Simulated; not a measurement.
Run report: LaTiO3, geometry relaxation (part 4 of 4)

LaTiO3 (Pm-3m, 5 atoms in the cell); DFT, r2SCAN, plane waves, PAW, spin-polarised; cutoff 500 eV, 1×1×1 k-mesh, Fermi–Dirac smearing of 0.0121 eV, collinear spins. The structure is a generated one, with these elements put on the sites of a known structure type; it need not be a known phase. The settings are looser than a standard set-up, so the numbers are not reference values.

Geometry of the input (Å; fractional positions):
```
4.1685  0.0000  0.0000
0.0000  4.1685  0.0000
0.0000  0.0000  4.1685
Ti 0.0000  0.0000  0.0000
O  0.5000  0.0000  0.0000
O  0.0000  0.5000  0.0000
O  0.0000  0.0000  0.5000
La 0.5000  0.5000  0.5000
```

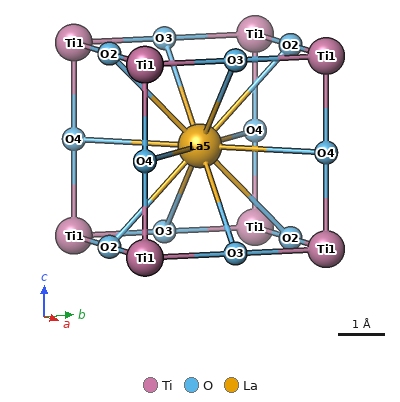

The geometry at step 3 of the log (ball-and-stick view of the cell of the calculation, seen slightly off an axis; atoms are numbered from 1 in the order of the input).

## What the program printed, continued
```
SCF iter   1: F=—  HF=-10470.613935 eV  |F-HF|=—  |Δ(HF+E_count)|=         —  Δρ=2.02e-3 (↑2.02e-3 ↓1.73e-3)  dr2=1.34e-2  dr2_τ=2.13e-4  dr2_m=1.08e-4  M=1.706 μB ∫|m|=1.730 μB  β_m=1.00  ethr=4.95e-6  ⟨swp⟩=15.5  Hψ=494  notcnv=1
eigensolver tolerance schedule calibrated: the retry pair's looser diagonalisation under-reported the residual by θ = 0.85 (0.20/decade); ethr = c·dr2/N_el runs at the constant in force after the calibration composes with the one it found (an armed cap, an earlier calibration), c = 2.6e-2
preconditioner: auto → Kerker (q_TF=auto, 2.127 Å⁻¹)  [metal: Δε(μ)=0.027 eV  Ē_g=9.178 eV  σ=0.012 eV  W_gap=0.43  n_scr=18 (ndim 8)  ℏωp=23.5 eV  f_vac=0.025  D(μ)=87.15/eV (n_scr^D=3790)]
spin=Collinear: Kerker preconditioning applied to the charge; magnetization (m = ρ↑ − ρ↓) channel mixes plain (no charge-response kernel on spin).
SCF iter   2: F=—  HF=-10470.630693 eV  |F-HF|=—  |Δ(HF+E_count)|=   1.68e-2  Δρ=1.41e-3 (↑1.41e-3 ↓1.27e-3)  dr2=5.00e-3  dr2_τ=3.50e-4  dr2_m=1.24e-4  M=1.720 μB ∫|m|=1.741 μB  β_m=1.00  ethr=4.95e-6  ⟨swp⟩=6.5  Hψ=217  notcnv=0  κ⁻¹=1.0e0(r=1)
SCF iter   3: F=—  HF=-10470.631947 eV  |F-HF|=—  |Δ(HF+E_count)|=   1.25e-3  Δρ=8.77e-4 (↑8.77e-4 ↓7.56e-4)  dr2=2.18e-3  dr2_τ=4.19e-5  dr2_m=2.30e-5  M=1.720 μB ∫|m|=1.742 μB  β_m=1.00  ethr=3.14e-6  ⟨swp⟩=4.5  Hψ=115  notcnv=0  κ⁻¹=3.9e-3(r=2)
SCF iter   4: F=—  HF=-10470.632858 eV  |F-HF|=—  |Δ(HF+E_count)|=   9.11e-4  Δρ=4.57e-4 (↑4.57e-4 ↓4.39e-4)  dr2=6.91e-4  dr2_τ=1.39e-5  dr2_m=2.97e-6  M=1.718 μB ∫|m|=1.739 μB  β_m=1.00  ethr=1.36e-6  ⟨swp⟩=5.0  Hψ=143  notcnv=0  κ⁻¹=2.4e-4(r=3)
SCF iter   5: F=—  HF=-10470.633150 eV  |F-HF|=—  |Δ(HF+E_count)|=   2.92e-4  Δρ=2.81e-4 (↑2.81e-4 ↓2.38e-4)  dr2=2.40e-4  dr2_τ=4.96e-6  dr2_m=2.74e-6  M=1.718 μB ∫|m|=1.739 μB  β_m=1.00  ethr=4.34e-7  ⟨swp⟩=5.0  Hψ=125  notcnv=0  κ⁻¹=1.2e-4(r=4)
SCF iter   6: F=—  HF=-10470.633240 eV  |F-HF|=—  |Δ(HF+E_count)|=   9.00e-5  Δρ=2.20e-4 (↑2.20e-4 ↓1.84e-4)  dr2=1.52e-4  dr2_τ=2.99e-6  dr2_m=1.33e-6  M=1.718 μB ∫|m|=1.740 μB  β_m=1.00  ethr=1.50e-7  ⟨swp⟩=4.0  Hψ=111  notcnv=0  κ⁻¹=1.1e-5(r=5)
SCF iter   7: F=—  HF=-10470.633300 eV  |F-HF|=—  |Δ(HF+E_count)|=   6.02e-5  Δρ=1.63e-4 (↑1.63e-4 ↓1.40e-4)  dr2=8.27e-5  dr2_τ=1.84e-6  dr2_m=8.26e-7  M=1.718 μB ∫|m|=1.740 μB  β_m=1.00  ethr=9.53e-8  ⟨swp⟩=5.0  Hψ=110  notcnv=0  κ⁻¹=7.8e-6(r=6)
SCF iter   8: F=—  HF=-10470.633317 eV  |F-HF|=—  |Δ(HF+E_count)|=   1.67e-5  Δρ=1.49e-4 (↑1.49e-4 ↓1.31e-4)  dr2=7.13e-5  dr2_τ=1.50e-6  dr2_m=5.44e-7  M=1.718 μB ∫|m|=1.740 μB  β_m=1.00  ethr=5.18e-8  ⟨swp⟩=3.5  Hψ=102  notcnv=0  κ⁻¹=6.8e-7(r=7)
SCF iter   9: F=—  HF=-10470.633349 eV  |F-HF|=—  |Δ(HF+E_count)|=   3.21e-5  Δρ=1.11e-4 (↑1.11e-4 ↓9.70e-5)  dr2=4.19e-5  dr2_τ=7.14e-7  dr2_m=4.28e-7  M=1.719 μB ∫|m|=1.741 μB  β_m=1.00  ethr=4.47e-8  ⟨swp⟩=3.5  Hψ=100  notcnv=0  κ⁻¹=6.3e-7(r=8)
SCF iter  10: F=—  HF=-10470.633359 eV  |F-HF|=—  |Δ(HF+E_count)|=   1.00e-5  Δρ=1.04e-4 (↑1.04e-4 ↓7.44e-5)  dr2=2.98e-5  dr2_τ=5.40e-7  dr2_m=4.18e-7  M=1.719 μB ∫|m|=1.741 μB  β_m=1.00  ethr=2.63e-8  ⟨swp⟩=4.0  Hψ=107  notcnv=0  κ⁻¹=1.6e-5(r=8)
SCF iter  11: F=—  HF=-10470.633380 eV  |F-HF|=—  |Δ(HF+E_count)|=   2.14e-5  Δρ=2.65e-5 (↑2.65e-5 ↓1.91e-5)  dr2=1.97e-6  dr2_τ=3.04e-8  dr2_m=7.38e-8  M=1.719 μB ∫|m|=1.741 μB  β_m=1.00  ethr=1.87e-8  ⟨swp⟩=5.0  Hψ=154  notcnv=0  κ⁻¹=2.4e-5(r=8)
SCF iter  12: F=—  HF=-10470.633380 eV  |F-HF|=—  |Δ(HF+E_count)|=   1.65e-7  Δρ=1.87e-5 (↑1.87e-5 ↓1.61e-5)  dr2=1.25e-6  dr2_τ=1.58e-8  dr2_m=2.53e-8  M=1.720 μB ∫|m|=1.741 μB  β_m=1.00  ethr=1.24e-9  ⟨swp⟩=4.0  Hψ=114  notcnv=0  κ⁻¹=9.0e-5(r=8)
SCF iter  13: F=—  HF=-10470.633381 eV  |F-HF|=—  |Δ(HF+E_count)|=   4.28e-7  Δρ=5.32e-6 (↑4.88e-6 ↓5.32e-6)  dr2=7.97e-8  dr2_τ=1.15e-9  dr2_m=2.96e-9  M=1.720 μB ∫|m|=1.742 μB  β_m=1.00  ethr=7.84e-10  ⟨swp⟩=6.0  Hψ=156  notcnv=0  κ⁻¹=6.5e-5(r=8)
SCF iter  14: F=—  HF=-10470.633381 eV  |F-HF|=—  |Δ(HF+E_count)|=   6.52e-8  Δρ=4.69e-6 (↑3.79e-6 ↓4.69e-6)  dr2=4.76e-8  dr2_τ=8.07e-10  dr2_m=3.67e-9  M=1.720 μB ∫|m|=1.742 μB  β_m=1.00  ethr=5.00e-11  ⟨swp⟩=5.0  Hψ=146  notcnv=0  κ⁻¹=1.0e-5(r=8)
SCF iter  15: F=—  HF=-10470.633381 eV  |F-HF|=—  |Δ(HF+E_count)|=   6.34e-8  Δρ=4.04e-6 (↑4.04e-6 ↓2.22e-6)  dr2=1.56e-8  dr2_τ=4.37e-10  dr2_m=3.20e-9  M=1.719 μB ∫|m|=1.741 μB  β_m=1.00  ethr=2.98e-11  ⟨swp⟩=5.5  Hψ=173  notcnv=0  κ⁻¹=3.8e-6(r=8)
SCF iter  16: F=—  HF=-10470.633381 eV  |F-HF|=—  |Δ(HF+E_count)|=   5.65e-8  Δρ=2.15e-6 (↑2.15e-6 ↓1.39e-6)  dr2=7.79e-9  dr2_τ=1.41e-10  dr2_m=1.66e-10  M=1.719 μB ∫|m|=1.741 μB  β_m=1.00  ethr=9.76e-12  ⟨swp⟩=5.5  Hψ=188  notcnv=0  κ⁻¹=2.9e-6(r=8)
SCF iter  17: F=—  HF=-10470.633381 eV  |F-HF|=—  |Δ(HF+E_count)|=   3.81e-9  Δρ=1.83e-6 (↑1.65e-6 ↓1.83e-6)  dr2=1.13e-8  dr2_τ=1.49e-10  dr2_m=1.67e-10  M=1.719 μB ∫|m|=1.741 μB  β_m=1.00  ethr=4.89e-12  ⟨swp⟩=5.0  Hψ=163  notcnv=0  κ⁻¹=5.6e-6(r=8)
SCF iter  18: F=—  HF=-10470.633381 eV  |F-HF|=—  |Δ(HF+E_count)|=   9.62e-9  Δρ=1.37e-6 (↑4.49e-7 ↓1.37e-6)  dr2=3.50e-9  dr2_τ=4.99e-11  dr2_m=2.34e-10  M=1.719 μB ∫|m|=1.741 μB  β_m=1.00  ethr=4.89e-12  ⟨swp⟩=5.5  Hψ=145  notcnv=0  κ⁻¹=3.4e-6(r=8)
SCF iter  19: F=—  HF=-10470.633381 eV  |F-HF|=—  |Δ(HF+E_count)|=  5.24e-10  Δρ=4.65e-7 (↑4.65e-7 ↓2.20e-7)  dr2=1.93e-10  dr2_τ=6.75e-12  dr2_m=3.57e-11  M=1.719 μB ∫|m|=1.741 μB  β_m=1.00  ethr=2.20e-12  ⟨swp⟩=6.0  Hψ=188  notcnv=0  κ⁻¹=2.2e-5(r=8)
SCF iter  20: F=—  HF=-10470.633381 eV  |F-HF|=—  |Δ(HF+E_count)|=  9.53e-10  Δρ=1.88e-7 (↑1.88e-7 ↓1.67e-7)  dr2=7.10e-11  dr2_τ=2.79e-12  dr2_m=5.41e-13  M=1.719 μB ∫|m|=1.741 μB  ethr=1.00e-12  ⟨swp⟩=4.5  Hψ=141  notcnv=0
Mixer restart at iter 20: flushing history
iteration 20: the SCF's residuals had fallen too slowly under its mixing. It goes on by minimising its free energy, and can end on another state than longer mixing would; under `scf.algorithm: density_mixing` no SCF does so, but by `scf.convergence.dm_fallback`
SCF iter  21: F=—  HF=-10470.633381 eV  |F-HF|=—  |Δ(HF+E_count)|=  4.62e-10  Δρ=4.67e-7 (↑4.06e-7 ↓4.67e-7)  dr2=6.80e-10  dr2_τ=8.98e-12  dr2_m=1.46e-12  M=1.719 μB ∫|m|=1.741 μB  ethr=1.00e-12  ⟨swp⟩=5.5  Hψ=143  notcnv=0
SCF iter  22: F=-10470.633381 eV  HF=-10470.633381 eV  |F-HF|=3.64e-12  |Δ(HF+E_count)|=  1.22e-10  Δρ=4.73e-8 (↑4.73e-8 ↓2.18e-8)  dr2=5.52e-12  dr2_τ=5.17e-14  dr2_m=4.05e-13  M=1.719 μB ∫|m|=1.741 μB  ethr=1.00e-12  ⟨swp⟩=3.5  Hψ=104  notcnv=0
SCF iter  23: F=-10470.633381 eV  HF=-10470.633381 eV  |F-HF|=3.64e-12  |Δ(HF+E_count)|=  5.46e-12  Δρ=5.62e-8 (↑5.62e-8 ↓2.02e-8)  dr2=6.76e-12  dr2_τ=6.64e-14  dr2_m=5.50e-13  M=1.719 μB ∫|m|=1.741 μB  ethr=1.00e-12  ⟨swp⟩=3.5  Hψ=105  notcnv=0
SCF 5 converged in 23 iterations: F = -10470.633381 eV  dr2 = 6.76e-12
  Residual-converged pass: ⟨swp⟩=4.5  Hψ=166  notcnv=0  max |occ|·‖R‖ = 9.9e-9 eV (tolerance 1.0e-8 eV)  dr2=7.99e-12  dr2_τ=7.60e-14  dr2_m=5.96e-13  dr2_onsite=7.92e-13  max |Δocc| = 2.2e-13
relax step   5: F+E_penalty+E_count = -10470.63338086 eV  Δ(F+E_penalty+E_count) = -1.422e-3 eV  max|allowed force component| = 1.060e-25 eV/Å  Δτ_max = 0.0000 Å  P = -0.001 GPa  Ω = 77.248 Å³  stress off target by 1.14e-3 GPa  SCF on the basis re-selected at this cell (its energy is not comparable with the rows above)  (23 SCF iters)
basis re-selected at this cell: Δ(F+E_penalty+E_count) = -1.422e-3 eV, ΔP = +0.002 GPa vs the last step (what re-selecting the basis moved, of the pressure what is left beyond the Pulay correction that the steps carried, after the strain that the cell walked since its last selection, with what the two solves' SCF thresholds leave and, on support functions, any second-order correction that the steps lacked; it is no measure of the basis error at this ecutwfc). This SCF's stress stands 1.14e-3 GPa from its target on what of the cell is left free (relax.cell.stress_tol is 5.00e-2 GPa) and its largest allowed force component is 1.06e-25 eV/Å (relax.f_tol is 1.00e-2 eV/Å): within both
SCF converged after 23 iterations
Magnetization: 1.7192 μB (21.3596 up, 19.6404 down)
Absolute magnetization: 1.7393 μB (∫|ρ↑−ρ↓|, with the PAW one-centre terms)
Spin contamination: 0.0011 ħ² per cell (⟨S²⟩ above its minimum at these occupations)
Per-site moments (μB) at R_I (Å): [(0.9483630036406127, 0.8783929956739752), (0.1140834867972926, 0.8783929956739752), (0.11408348679729231, 0.8783929956739752), (0.1140834867972926, 0.8783929956739752), (0.011000506862204478, 1.2422352875756673)]
Free energy (F): -10470.633381 eV
Harris-Foulkes:  -10470.633381 eV  (|F-HF|=3.64e-12)
Internal energy: -10470.595069 eV  (E = F + TS)
E sigma→0 (E₀):  -10470.614225 eV
Entropy (-TS):   -0.038311 eV (-7.662 meV/atom)
Fermi energy:    9.299312 eV
--- Per-component energies (eV) ---
  E_band       = -240.813847
  E_kinetic    = 987.492119
  E_local      = -2380.719673  (includes V_loc(G=0)·N_el)
  E_nonlocal   = 248.617377
  E_hartree    = 913.006117
  E_xc         = -441.084166
  E_vxc        = -603.978492  (∫ρ·V_xc dr)
  E_paw        = -6977.851891  (= ΣΔE_a)
  E_vpaw       = -356.045327  (= ΣTr[D̂ρ^β])
  E_aug_tail   = 0.003500  (compensation charges beyond the density's cutoff)
  E_vtau       = 37.804500  (kinetic-family band-sum trace: ∫τ·v_τ [+ j·A + Jᵃ·Aᵃ] dr)
  E_ewald      = -2819.777685
  E_core_change = -0.280768  (= ΣΔE_core)
  E_smearing   = -0.038311  (= −TS)
  E_closure    = 0.000000  (closes the sum)
  Σ components = -10470.633381   (vs F -10470.633381, Δ=0.00e0)
--- Forces (eV/Å), atoms counted from 1 ---
  atom   1  Ti    -0.00000000    -0.00000000    -0.00000000
  atom   2  O      0.00000000    -0.00000000    -0.00000000
  atom   3  O     -0.00000000    -0.00000000    -0.00000000
  atom   4  O     -0.00000000    -0.00000000     0.00000000
  atom   5  La    -0.00000000     0.00000000    -0.00000000
  max |Σ_I F_I| component: 8.08e-26 eV/Å
--- Stress (GPa, compression-positive) ---
       -0.001138       0.000000       0.000000
        0.000000      -0.001138      -0.000000
        0.000000      -0.000000      -0.001138
  P = ⅓ Tr σ = -0.0011 GPa (-0.011 kbar)
--- Band table (eV) ---
  k-point 0 ↑: bands = ["-51.4874", "-26.5813", "-26.5813", "-26.5813", "-24.3948", "-8.1279", "-7.4995", "-7.4995", "-7.4995", "-7.3449", "-7.3449", "6.5928", "6.5928", "6.5928", "8.2055", "8.2055", "8.2055", "9.0164", "9.0164", "9.0164", "9.3016", "9.3016", "9.3016", "11.6859", "11.6859", "11.8785"]
  k-point 0 ↓: bands = ["-50.0220", "-25.0829", "-25.0829", "-25.0829", "-24.3848", "-7.8918", "-7.4753", "-7.4753", "-7.4753", "-7.1124", "-7.1124", "6.8681", "6.8681", "6.8681", "8.3805", "8.3805", "8.3805", "9.2752", "9.2752", "9.2752", "11.1072", "11.1072", "11.1072", "11.7141", "11.7141", "12.3578"]
--- Relaxed structure (4 steps of the walk, 4 accepted, 1 SCFs on fresh bases) ---
  F+E_penalty+E_count = -10470.63338086 eV   max|allowed force component| = 1.060e-25 eV/Å   (the final SCF, on the basis selected at the relaxed cell)
  cell:  # Å, volume = 77.2476 Å³
    - [4.258875130540486, -1.3561756691726785e-33, -7.342607912976337e-34]
    - [-1.3561756691726785e-33, 4.258875130540486, 0.0]
    - [-7.342607912976337e-34, 0.0, 4.258875130540486]
  atoms:
    - { symbol: Ti, position: [1.925100631746202e-37, -1.203187319324026e-37, -2.165737237175782e-37] }
    - { symbol: O, position: [0.5, -8.677586070420913e-44, -9.625499788100746e-38] }
    - { symbol: O, position: [-1.2513149117636979e-36, 0.5, -9.625500146677588e-38] }
    - { symbol: O, position: [-2.695139826191986e-36, 2.6176178554050613e-44, 0.5] }
    - { symbol: La, position: [0.5, 0.5, 0.5] }
```

## File v_z.tsv
```
# z_ang	v_es[eV]	v_tot_up[eV]	v_tot_dn[eV]
# format = dft-planar-average/11
# xc	r2scan
# density_cutoff_ev	2000
# datasets	Ti=:simpson_from_first_knot:soft:shift=0	O=:simpson_from_first_knot:soft:shift=0	La=:simpson_from_first_knot:soft:shift=0
# lattice	4.258875131	-0.000000000	-0.000000000
# lattice	-0.000000000	4.258875131	0.000000000
# lattice	-0.000000000	0.000000000	4.258875131
# sites	5
# site	22	0.000000000	-0.000000000	-0.000000000
# site	8	2.129437565	-0.000000000	-0.000000000
# site	8	-0.000000000	2.129437565	-0.000000000
# site	8	-0.000000000	0.000000000	2.129437565
# site	57	2.129437565	2.129437565	2.129437565
0.000000	3.784099e-1	-1.331561e1	-1.319330e1
0.133090	8.520471e-1	-1.275501e1	-1.261232e1
0.266180	2.164588e0	-1.124598e1	-1.084692e1
0.399270	4.024448e0	-8.691069e0	-8.181086e0
0.532359	6.199800e0	-5.395937e0	-4.784150e0
0.665449	8.222329e0	-1.904425e0	-1.482429e0
0.798539	9.277363e0	3.463910e-1	8.514615e-1
0.931629	9.570707e0	1.121650e0	1.534487e0
1.064719	9.343917e0	1.276314e0	1.331348e0
1.197809	8.534626e0	2.815532e-1	4.247393e-1
1.330898	7.262823e0	-1.601564e0	-1.591503e0
1.463988	5.536254e0	-4.215916e0	-4.156701e0
1.597078	3.488326e0	-7.104660e0	-7.040273e0
1.730168	1.703726e0	-9.474354e0	-9.424495e0
1.863258	4.654558e-1	-1.117637e1	-1.114556e1
1.996348	-2.336268e-1	-1.205677e1	-1.205514e1
2.129438	-4.449591e-1	-1.235250e1	-1.234442e1
2.262527	-2.336268e-1	-1.205677e1	-1.205514e1
2.395617	4.654558e-1	-1.117637e1	-1.114556e1
2.528707	1.703726e0	-9.474354e0	-9.424495e0
2.661797	3.488326e0	-7.104660e0	-7.040273e0
2.794887	5.536254e0	-4.215916e0	-4.156701e0
2.927977	7.262823e0	-1.601564e0	-1.591503e0
3.061067	8.534626e0	2.815532e-1	4.247393e-1
3.194156	9.343917e0	1.276314e0	1.331348e0
3.327246	9.570707e0	1.121650e0	1.534487e0
3.460336	9.277363e0	3.463910e-1	8.514615e-1
3.593426	8.222329e0	-1.904425e0	-1.482429e0
3.726516	6.199800e0	-5.395937e0	-4.784150e0
3.859606	4.024448e0	-8.691069e0	-8.181086e0
3.992695	2.164588e0	-1.124598e1	-1.084692e1
4.125785	8.520471e-1	-1.275501e1	-1.261232e1
```

## Trajectory as extended XYZ (Å, eV, eV/Å), 5 frames, from step=1 to step=5
```
5
Lattice="4.1685 0.0000 0.0000 0.0000 4.1685 0.0000 0.0000 0.0000 4.1685" Properties=species:S:1:pos:R:3:forces:R:3 step=1 energy=-10470.51124 pressure_GPa=8.69
Ti    0.0000    0.0000    0.0000    0.0000   0.0000   0.0000
O     2.0842    0.0000    0.0000    0.0000   0.0000   0.0000
O     0.0000    2.0842    0.0000    0.0000   0.0000   0.0000
O     0.0000    0.0000    2.0842    0.0000   0.0000   0.0000
La    2.0842    2.0842    2.0842    0.0000   0.0000   0.0000
5
Lattice="4.2756 0.0000 0.0000 0.0000 4.2756 0.0000 0.0000 0.0000 4.2756" Properties=species:S:1:pos:R:3:forces:R:3 step=2 energy=-10470.62768 pressure_GPa=-1.34
Ti    0.0000    0.0000    0.0000    0.0000   0.0000   0.0000
O     2.1378    0.0000    0.0000    0.0000   0.0000   0.0000
O     0.0000    2.1378    0.0000    0.0000   0.0000   0.0000
O     0.0000    0.0000    2.1378    0.0000   0.0000   0.0000
La    2.1378    2.1378    2.1378    0.0000   0.0000   0.0000
5
Lattice="4.2607 0.0000 0.0000 0.0000 4.2607 0.0000 0.0000 0.0000 4.2607" Properties=species:S:1:pos:R:3:forces:R:3 step=3 energy=-10470.63187 pressure_GPa=-0.15
Ti    0.0000    0.0000    0.0000    0.0000   0.0000   0.0000
O     2.1303    0.0000    0.0000    0.0000   0.0000   0.0000
O     0.0000    2.1303    0.0000    0.0000   0.0000   0.0000
O     0.0000    0.0000    2.1303    0.0000   0.0000   0.0000
La    2.1303    2.1303    2.1303    0.0000   0.0000   0.0000
5
Lattice="4.2589 0.0000 0.0000 0.0000 4.2589 0.0000 0.0000 0.0000 4.2589" Properties=species:S:1:pos:R:3:forces:R:3 step=4 energy=-10470.63196 pressure_GPa=-0.00
Ti    0.0000    0.0000    0.0000    0.0000   0.0000   0.0000
O     2.1294    0.0000    0.0000    0.0000   0.0000   0.0000
O     0.0000    2.1294    0.0000    0.0000   0.0000   0.0000
O     0.0000    0.0000    2.1294    0.0000   0.0000   0.0000
La    2.1294    2.1294    2.1294    0.0000   0.0000   0.0000
5
Lattice="4.2589 0.0000 0.0000 0.0000 4.2589 0.0000 0.0000 0.0000 4.2589" Properties=species:S:1:pos:R:3:forces:R:3 step=5 energy=-10470.63338 pressure_GPa=-0.00
Ti    0.0000    0.0000    0.0000    0.0000   0.0000   0.0000
O     2.1294    0.0000    0.0000    0.0000   0.0000   0.0000
O     0.0000    2.1294    0.0000    0.0000   0.0000   0.0000
O     0.0000    0.0000    2.1294    0.0000   0.0000   0.0000
La    2.1294    2.1294    2.1294    0.0000   0.0000   0.0000
```

## Results in brief

| quantity | value |
| --- | --- |
| outcome | converged |
| space group (tolerance 0.01 Å) | Pm-3m (221) |
| electrons treated | 41 |
| free energy | −10470.6334 eV |
| Fermi energy | 9.299 eV |
| net moment of the cell | 1.72 μB |
| integrated absolute moment | 1.74 μB |
| pressure | 0.00 GPa |
| final volume | 77.25 Å³ |
| largest force (length of the vector) at the end | under 0.001 eV/Å |
| final cell | a = 4.259 Å, b = 4.259 Å, c = 4.259 Å, α = 90.00°, β = 90.00°, γ = 90.00° |
| hardware | 1 thread of an Arm (aarch64) CPU, shared host |
| wall time | 26 s |
| peak memory | 0.48 GiB |

## Notes

Settings chosen away from the usual ones: scf.eigensolver.kind set to davidson; kpoints.mp_grid.grid set to [1, 1, 1] (from [4, 4, 4]). These settings are looser than, or depart from, a standard set-up, so the numbers are not reference values for this system.
